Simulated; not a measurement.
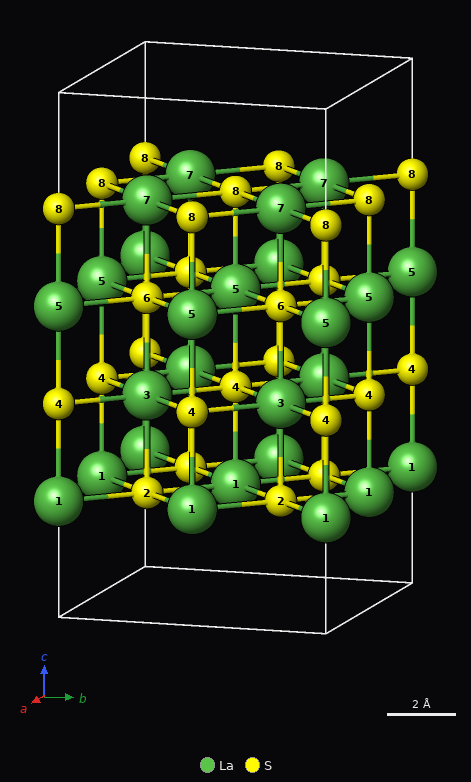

*The structure (ball-and-stick view of the 2 × 2 repeat of the cell, with the vacuum cut short, seen slightly off an axis; atoms are numbered from 1 in the order of the input).*

Near neighbours in the crystal (not all of them lie inside the picture): La has 5 S at 2.94 Å; S has 5 La at 2.94 Å; La has 6 S at 2.94 Å; S has 6 La at 2.94 Å.

LaS: single-point calculation

System: LaS (slab, 8 atoms in the cell).
Method: DFT PBE, scalar-relativistic, plane waves, PAW, no spin polarisation.

It belongs to a series of runs on one base structure; here: (1 0 0) slab cut from the bulk. Figures and captions count atoms from 1; the log counts them from 0 in places.

What the program printed:
```
Engine: dft, aarch64-unknown-linux-gnu
Pseudopotentials: kind: paw
Pseudopotential: La, paw, valence charge 11, recommended cutoff 420 eV (normal), La.paw
Pseudopotential: S, paw, valence charge 6, recommended cutoff 420 eV (normal), S.paw
Functional definition: PBE
  parameter kappa = 0.804
  parameter beta = 0.06672455060314922
  exchange = pbe_x(kappa = kappa, mu = beta*pi^2/3)
  correlation = pbe_c(beta = beta)
Crystal: 8 atoms, lattice volume = 412.163 Å³
Basis set: ecut = 420 eV, 8023 PW (Γ), exchange–correlation on 60×60×320 points (8 copies of the dense FFT grid, shifted against one another)
Bands: 42, of which v1, the nominal top of the filled ones, is band 34 counted from 1 (33 counted from 0)
Symmetry: 8 space group operations
k-points: 15 of 64
Non-local potential: La, projectors of the file, l = 0: 3, l = 1: 2, l = 2: 2, l = 3: 3
Non-local potential: S, projectors of the file, l = 0: 2, l = 1: 2, l = 2: 2
PAW form: soft (Blöchl's): semilocal exchange-correlation on the pseudo side does not see the compensation charge
PAW one-centre angular grid: La, 590 points (default); XC on 64 Gauss nodes
PAW one-centre angular grid: S, 110 points (default); XC on 64 Gauss nodes
Initial density: superposition of atomic densities (neutral atoms: chi_scale 0, normalization atom), corrected by the library's trained network
Initial wavefunctions: pseudopotential atomic-orbital guess
Functional: x = pbe(κ = 0.804, μ = 0.2195149727645171), c = pbe(β = 0.06672455060314922)
SCF iter   1: F=—  HF=-28624.546071 eV  |F-HF|=—  |Δ(HF+E_count)|=         —  Δρ=1.81e-3  dr2=1.71e-1  ethr=1.77e-3  p=-0.000 e·Å  D=-1.17e-14 V/Å  ΔV_dip=0.00 eV  dr2_dipole=5.71e-9  V_vac-E_F(+/−)=2.33/2.33 eV  ⟨swp⟩=9.4  Hψ=3496  notcnv=0
efield: sawtooth ramp at fractional position 0.9800 (placed from the atoms, in the widest stretch of the axis that holds none; the zero of the levels goes with the place), width 0.0400; the density the first Hamiltonian is built on has a dipole p = -0.000 e·Å; the dipole correction subtracts the counter field D = -1.17e-14 V/Å, which shifts the + side's vacuum level by +0.00 eV against the − side's; the planar-averaged density in the ramp window peaks in size at 1.9e-5 e/Å³
preconditioner: auto → LDOS  [metal: Δε(μ)=0.083 eV  Ē_g=11.206 eV  σ=0.100 eV  W_gap=0.40  n_scr=58 (ndim 8)  ℏωp=14.2 eV  f_vac=0.456  D(μ)=5.52/eV (n_scr^D=22)  β→1.0]
SCF iter   2: F=—  HF=-28624.532387 eV  |F-HF|=—  |Δ(HF+E_count)|=   1.37e-2  Δρ=1.25e-3  dr2=2.82e-2  ethr=2.51e-4  p=-0.000 e·Å  D=-9.88e-6 V/Å  ΔV_dip=0.00 eV  dr2_dipole=1.11e-7  V_vac-E_F(+/−)=1.71/1.71 eV  ⟨swp⟩=4.2  Hψ=1390  notcnv=0  defer=25
SCF iter   3: F=—  HF=-28624.531249 eV  |F-HF|=—  |Δ(HF+E_count)|=   1.14e-3  Δρ=4.72e-4  dr2=7.96e-3  ethr=4.15e-5  p=-0.000 e·Å  D=-5.66e-7 V/Å  ΔV_dip=0.00 eV  dr2_dipole=1.11e-6  V_vac-E_F(+/−)=1.85/1.85 eV  ⟨swp⟩=2.4  Hψ=1141  notcnv=0  defer=25
SCF iter   4: F=—  HF=-28624.530417 eV  |F-HF|=—  |Δ(HF+E_count)|=   8.31e-4  Δρ=1.46e-4  dr2=6.20e-4  ethr=1.17e-5  p=-0.000 e·Å  D=-3.77e-6 V/Å  ΔV_dip=0.00 eV  dr2_dipole=2.01e-7  V_vac-E_F(+/−)=1.78/1.78 eV  ⟨swp⟩=2.3  Hψ=1011  notcnv=0  defer=25
SCF iter   5: F=—  HF=-28624.530342 eV  |F-HF|=—  |Δ(HF+E_count)|=   7.52e-5  Δρ=3.87e-5  dr2=1.68e-5  ethr=9.12e-7  p=-0.000 e·Å  D=-2.64e-6 V/Å  ΔV_dip=0.00 eV  dr2_dipole=1.81e-8  V_vac-E_F(+/−)=1.74/1.75 eV  ⟨swp⟩=2.8  Hψ=1150  notcnv=0  defer=25
SCF iter   6: F=—  HF=-28624.530867 eV  |F-HF|=—  |Δ(HF+E_count)|=   5.25e-4  Δρ=1.25e-5  dr2=1.33e-6  ethr=2.47e-8  p=-0.000 e·Å  D=-1.37e-6 V/Å  ΔV_dip=0.00 eV  dr2_dipole=2.12e-9  V_vac-E_F(+/−)=1.74/1.74 eV  ⟨swp⟩=2.7  Hψ=1048  notcnv=0  defer=25
SCF iter   7: F=—  HF=-28624.530868 eV  |F-HF|=—  |Δ(HF+E_count)|=   7.05e-7  Δρ=3.93e-6  dr2=1.84e-7  ethr=1.95e-9  p=-0.000 e·Å  D=-4.96e-7 V/Å  ΔV_dip=0.00 eV  dr2_dipole=1.28e-10  V_vac-E_F(+/−)=1.74/1.74 eV  ⟨swp⟩=3.1  Hψ=1174  notcnv=0  defer=25
SCF iter   8: F=-28624.530868 eV  HF=-28624.530868 eV  |F-HF|=1.57e-8  |Δ(HF+E_count)|=   5.50e-9  Δρ=1.59e-6  dr2=2.88e-8  ethr=1.47e-10  p=-0.000 e·Å  D=-4.70e-8 V/Å  ΔV_dip=0.00 eV  dr2_dipole=1.23e-12  V_vac-E_F(+/−)=1.74/1.74 eV  ⟨swp⟩=26.7  Hψ=6039  notcnv=0
WARN: efield: at this solve's end the planar-averaged density reaches 1.37e-5 e/Å³ inside the ramp window [0.9380, 0.0620] (bound 1e-5 e/Å³); the window's nearer edge stands 6.02 Å from this solve's nearest atom along the axis. Its work functions, free energy, forces, stress, dipole, levels and responses can be off, and this figure does not tell by how much. A short vacuum, a low `basis.ecutwfc` or `basis.ecutrho_ratio` and negative occupations (`scf.occupations.method`) can put density there. See the manual's quickstart, § The vacuum guard
SCF 1 converged in 8 iterations: F = -28624.530868 eV  dr2 = 2.88e-8
  Residual-converged pass: ⟨swp⟩=1.1  Hψ=691  notcnv=0  max |occ|·‖R‖ = 7.0e-9 eV (tolerance 1.0e-8 eV)  dr2=2.88e-8  dr2_onsite=3.00e-10  max |Δocc| = 2.7e-10
  greatest PAW one-centre occupation: 0.971 electrons in one spin orbital (limit 2), on the La atom at site 4 (counted from 0), in its partial waves of l = 0
```

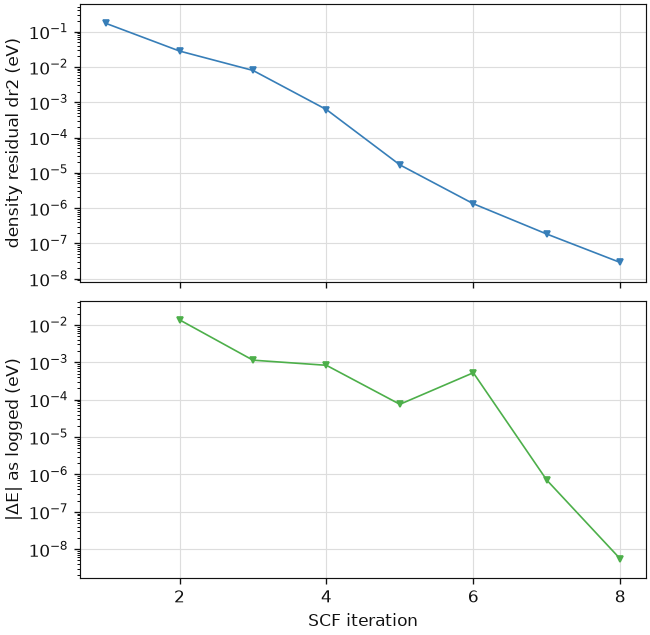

*Convergence of the self-consistent field: density residual dr2 and size of the energy change against the SCF iteration.*

The residual falls at every step.

```
WARN: The output density's exchange-correlation potential varies sharply where the density is thin. Do not read a vacuum level from v_tot or v_xc, or from such a field of the output density. On a cell that repeats whose density bears no net charge and no dipole along the vacuum's axis use v_es (v_loc + v_h of the components); under efield.dipole_correction with no amplitude use v_es + v_field, which holds any external_charges[].barrier, or the levels of the report's work_function block, which leave it out; under a non-zero efield.amplitude the vacuum is tilted and has no level; on a cell that repeats and bears such a dipole with no correction it is tilted too, and efield.dipole_correction with no amplitude gives each side of its ramp a level where efield: is served; in a cell that repeats whose density bears a net charge (total_charge, or a fill off its count) it is curved and has none; of a slab under crystal.periodic whose density bears no net charge use v_es, which has a level on each side, short of where the two are joined; of another it falls or rises all the way out and has none; of a slab beside external_charges read slab_vacuum_level instead, which it has where they leave it neutral. The grid or the basis barely resolves most such structure, and the values can differ between equally converged runs; as a rule a tighter scf.convergence.dr2_threshold does not remove it. Where the density itself ripples (under the LDA too) a higher basis.ecutwfc lessens it. The files hold the spikes' plane waves up to the density's cutoff. Files: v_tot_of_output_density and the like, and their columns of v_z.tsv (output.write_potential); v_xc_of_output_density and the like, and their columns of v_comp_z.tsv (output.write_potential_components). Measured: with its Gaussian average of σ = 0.25 Å subtracted twice, the exchange-correlation potential is over 0.1 eV at 7250 of the grid points where the equally averaged density (valence and model cores) is under 1e-3 e/Å³, and 1.16 eV at the most among them, at an averaged density of 7.6e-6 e/Å³. The input density's (outcome.potential() and, of a run that writes arrays, v_tot and v_xc) is over 0.1 eV, so measured, at 8404 points of its own thin density, 1.17 eV at the most. See output.write_potential in the manual, Limitations
SCF converged after 8 iterations
Free energy (F): -28624.530868 eV
Harris-Foulkes:  -28624.530868 eV  (|F-HF|=1.57e-8)
Internal energy: -28624.499494 eV  (E = F + TS)
E sigma→0 (E₀):  -28624.515181 eV
Entropy (-TS):   -0.031375 eV (-3.922 meV/atom)
Fermi energy:    4.903148 eV
Dipole field:    D = -0.000001 V/Å  (p = -0.000002 e·Å, saw-weighted, corrected)
Work function:   Φ+ = 1.7437 eV   Φ− = 1.7440 eV
Levels:          The Fermi level and band energies are counted from a zero that moves with the ramp; work functions are not
Vacuum region:   at the solve's end the planar-averaged density reaches 1.37e-5 e/Å³ inside the ramp window [0.9380, 0.0620] (bound 1e-5 e/Å³)
--- Per-component energies (eV) ---
  E_band       = -553.672216
  E_kinetic    = 1197.303766
  E_local      = -27216.475569  (includes V_loc(G=0)·N_el)
  E_nonlocal   = 499.210276
  E_hartree    = 13093.532955
  E_xc         = -947.675797
  E_vxc        = -942.699822  (∫ρ·V_xc dr)
  E_paw        = -24070.500306  (= ΣΔE_a)
  E_vpaw       = -278.078882  (= ΣTr[D̂ρ^β])
  E_aug_tail   = 0.000006  (compensation charges beyond the density's cutoff)
  E_efield     = 0.000000  (sawtooth field / dipole correction)
  E_vefield    = 0.000000  (∫n·V_field dr)
  E_ewald      = 8820.105176
  E_smearing   = -0.031375  (= −TS)
  E_closure    = 0.000000  (closes the sum)
  Σ components = -28624.530868   (vs F -28624.530868, Δ=0.00e0)
--- Forces (eV/Å), atoms counted from 1 ---
  atom   1  La     0.00000000     0.00000000     1.01959234
  atom   2  S     -0.00000000     0.00000000    -0.68190570
  atom   3  La     0.00000000     0.00000000     0.08038151
  atom   4  S      0.00000000     0.00000000    -0.38340547
  atom   5  La     0.00000000     0.00000000    -0.08038436
  atom   6  S     -0.00000000     0.00000000     0.38340281
  atom   7  La     0.00000000     0.00000000    -1.01958930
  atom   8  S      0.00000000     0.00000000     0.68190853
  max |Σ_I F_I| component: 3.61e-7 eV/Å
--- Band table (eV; the first three rows and the last of 15) ---
  k-point 0: bands = ["-28.6440", "-28.6439", "-28.1553", "-28.1088", "-12.6634", "-12.6410", "-12.2655", "-12.2509", "-12.2509", "-12.2481", "-12.2481", "-11.9156", "-11.8846", "-11.8846", "-11.7565", "-11.7565", "-8.8419", "-8.7588", "-8.5090", "-8.4896", "0.3588", "0.3659", "1.0856", "1.2379", "1.4934", "1.4934", "1.4964", "1.4964", "1.6544", "1.6544", "1.6815", "1.6815", "3.1901", "3.5140", "4.0809", "4.7480", "4.8634", "5.1441", "5.3952", "5.3952", "5.9676", "6.0497"]
  k-point 1: bands = ["-28.6405", "-28.6404", "-28.1501", "-28.1070", "-12.6778", "-12.6380", "-12.4387", "-12.3781", "-12.2392", "-12.2369", "-12.2062", "-12.0401", "-11.8705", "-11.8353", "-11.8312", "-11.7513", "-8.6756", "-8.6142", "-8.3705", "-8.3561", "0.2962", "0.3081", "1.0329", "1.1000", "1.1610", "1.1650", "1.2528", "1.2600", "1.2833", "1.3371", "1.4082", "1.4209", "3.5896", "3.8758", "4.3859", "4.9678", "5.0018", "5.1924", "5.3116", "5.4590", "5.9082", "6.0329"]
  k-point 2: bands = ["-28.6319", "-28.6318", "-28.1368", "-28.1037", "-12.7428", "-12.6869", "-12.6581", "-12.6249", "-12.2945", "-12.2107", "-12.2103", "-12.2096", "-11.9135", "-11.8339", "-11.8164", "-11.7412", "-8.3092", "-8.2852", "-8.0515", "-8.0464", "0.0160", "0.0394", "0.4570", "0.4632", "0.6386", "0.6702", "0.7627", "0.7789", "0.9126", "0.9171", "1.0066", "1.1458", "4.4843", "4.6873", "4.9915", "5.2407", "5.2573", "5.4646", "5.5145", "5.6342", "5.9354", "6.0142"]
  k-point 14: bands = ["-28.5987", "-28.5987", "-28.0862", "-28.0862", "-12.5838", "-12.5838", "-12.5742", "-12.5742", "-12.5389", "-12.5389", "-12.2339", "-12.2339", "-12.0594", "-12.0594", "-12.0439", "-12.0439", "-8.7414", "-8.7414", "-8.4418", "-8.4418", "0.5836", "0.5836", "1.1446", "1.1446", "1.1680", "1.1680", "1.3515", "1.3515", "1.4229", "1.4229", "1.5257", "1.5257", "3.5040", "3.5040", "4.5052", "4.5052", "5.6240", "5.6240", "5.9961", "5.9961", "6.0886", "6.0886"]
```

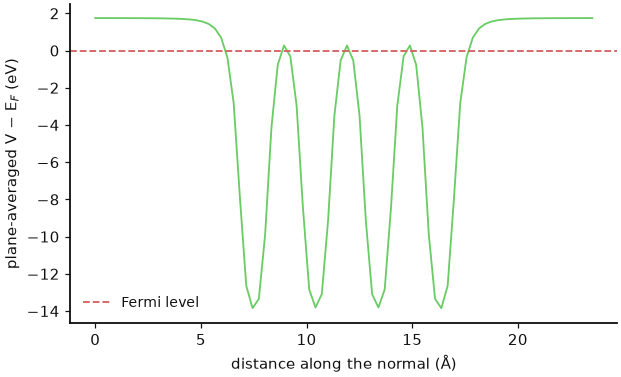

*Plane average of the electrostatic potential energy of an electron across the cell, from the Fermi level.*

The vacuum level lies 1.74 eV above the Fermi level.

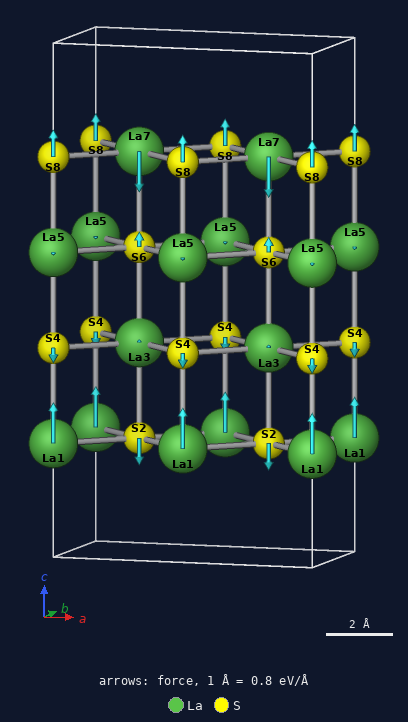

*Forces on the atoms as teal arrows (ball-and-stick view of the 2 × 1 repeat of the cell, with the vacuum cut short, seen slightly off an axis; atoms are numbered from 1 in the order of the input).*

The largest act on La1, La7 (1.02 eV/Å); S2, S8 (0.68 eV/Å); S4, S6 (0.38 eV/Å). The geometry is not a stationary point of this energy.

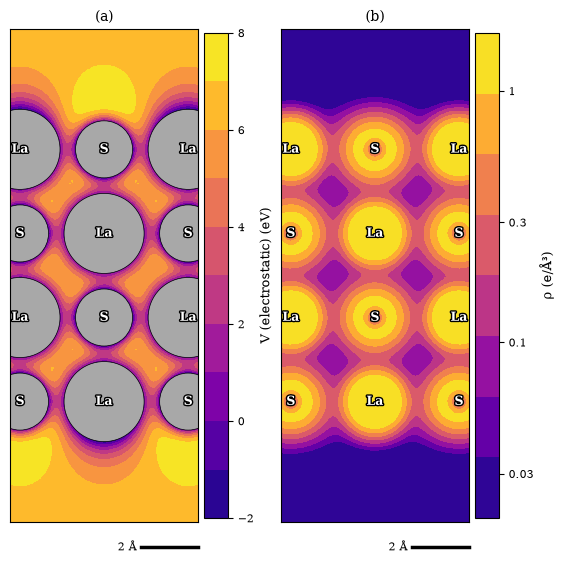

*(a) electrostatic potential energy of an electron; (b) valence electron density on the (110) plane of the calculation cell, a cut from vacuum to vacuum. Grey discs, where drawn, cover atomic cores.*

Atoms in the plane: La and S. La–S (2.94 Å): ρ is about 0.24 e/Å³ halfway. The density dies away to nearly zero in the vacuum. Core electrons are frozen (PAW), so the fields are smoothed inside the atomic spheres.

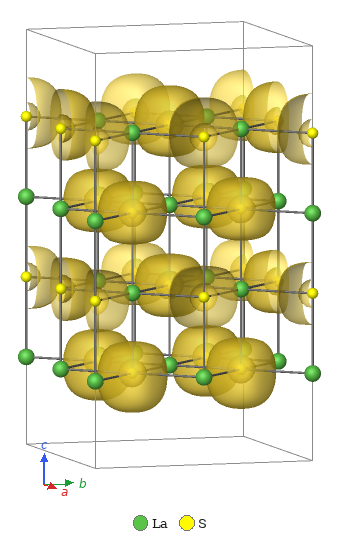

*Isosurface of the ELF at 0.65 (yellow), seen slightly off an axis. Core shells and regions of very low density are left out. Sticks mark near contacts.*

Counts are for one cell; the picture repeats the cell along the surface. Along the contacts the grid gives the following. La–S (2.94 Å): the ELF peaks at about 0.85 in the valence shell of S, 0.9 Å from its nucleus, and drops to about 0.15 between the two atoms; no shared pair; the contact is polar.

The run was set up as follows.

Input:
```yaml
crystal:
  lattice:
    - [4.1594163298, 0.0, 0.0]
    - [0.0, 4.1594163298, 0.0]
    - [0.0, 0.0, 23.8234544777]
  atoms:
    - { symbol: La, position: [0.0, 0.0, 0.314815805] }
    - { symbol: S, position: [0.5, 0.5, 0.314815805] }
    - { symbol: La, position: [0.5, 0.5, 0.438271935] }
    - { symbol: S, position: [0.0, 0.0, 0.438271935] }
    - { symbol: La, position: [0.0, 0.0, 0.561728065] }
    - { symbol: S, position: [0.5, 0.5, 0.561728065] }
    - { symbol: La, position: [0.5, 0.5, 0.685184195] }
    - { symbol: S, position: [0.0, 0.0, 0.685184195] }
basis:
  ecutwfc: 420
kpoints:
  mp_grid: { grid: [8, 8, 1] }
hamiltonian:
  xc: pbe
scf:
  occupations: { method: gaussian, width: 0.1 }
output:
  forces: true
  eigenvalues: true
  write_density: true
  write_potential: true
  elf: true
  volumetric_format: npy
efield:
  axis: 3
  dipole_correction: true
  ramp_width: 0.04
```

Command:
```bash
dft run input.yaml --threads 2 --pin off --max-ram 5632MiB --backend cpu --events-out ev --progress --plain --runs-dir out
```

Key numbers:

```json
{"quantity": "outcome", "value": "converged"}
{"quantity": "electrons treated", "value": "68"}
{"quantity": "free energy", "value": "−28624.5309 eV"}
{"quantity": "work function, top face", "value": "1.74 eV"}
{"quantity": "work function, bottom face", "value": "1.74 eV"}
{"quantity": "Fermi energy", "value": "4.903 eV"}
{"quantity": "gap on the k-point mesh", "value": "none (metallic)"}
{"quantity": "work function (upper face)", "value": "1.74 eV"}
{"quantity": "largest force (length of the vector)", "value": "1.020 eV/Å"}
{"quantity": "hardware", "value": "2 threads of Arm Neoverse V1, 24 GiB of memory available, shared host"}
{"quantity": "wall time", "value": "22 s (CPU time 44 s)"}
{"quantity": "peak memory", "value": "0.64 GiB"}
```

Remarks:

Warnings of the run: the density in the vacuum is higher than it should be, so vacuum levels may be off; the exchange-correlation potential is rough where the density is thin.
